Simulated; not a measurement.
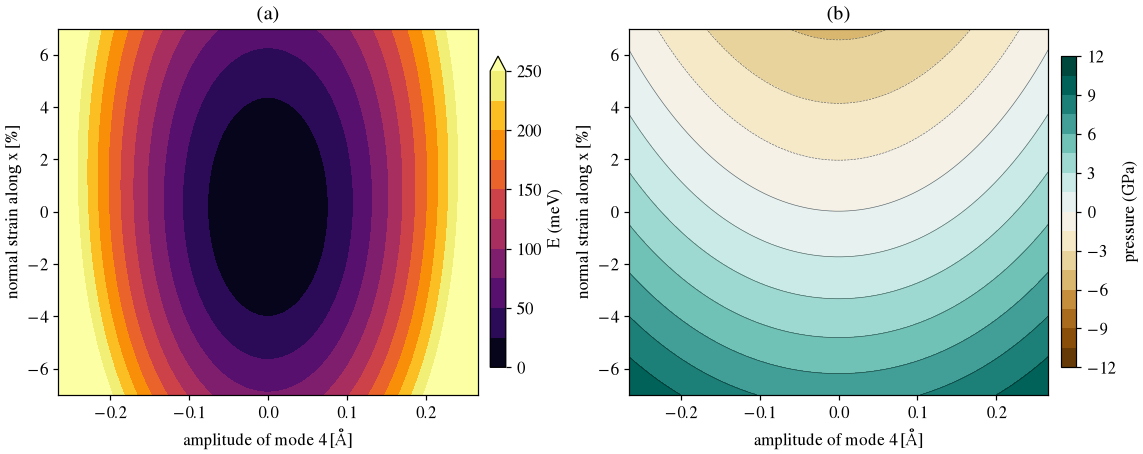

YbPd (Pm-3m, No. 221; 2 atoms in the cell). The energy is mapped over a normal mode and a strain (zone-centre modes of the 2-atom cell of this scan) (x, y and z along the cube axes). First axis: amplitude of mode 4 (116 cm⁻¹), largest displacement in the unstrained cell. Second axis: normal strain along x. Nothing is relaxed (the pattern is fixed in fractional coordinates). The scan uses an 11 × 7 grid; 42 points were computed and 35 follow by symmetry. Points are written as (first, second). Energies: meV per cell, counted from the lowest grid point. These are results of DFT PBEsol, scalar-relativistic, plane waves, PAW, not measurements. Settings: cutoff 420 eV, k-mesh 14×14×14, gaussian smearing 0.15 eV, no spin polarisation.

Panel (a) is the energy and panel (b) the computed pressure on the same grid.

In the figure: filled contours, one colour for all values above the top of the scale. Between grid points the surface is interpolated.

How does the pressure vary over the map, and what is it at the lowest grid point?

It runs from −4.7 GPa at (0.000 Å, 7.00 %) to 10.5 GPa at (−0.266 Å, −7.00 %). At the lowest grid point, (0.000 Å, 0.00 %), it is 0.0 GPa.

Timing: the run behind this (2 atoms in its input) took 12 min (wall time) on 2 threads of Arm Neoverse V1. Launch command: `dft run input.yaml --threads 2 --pin off --max-ram 5120MiB --backend cpu --events-out ev --progress --plain --runs-dir out`. The host was shared, and the program was a development build.
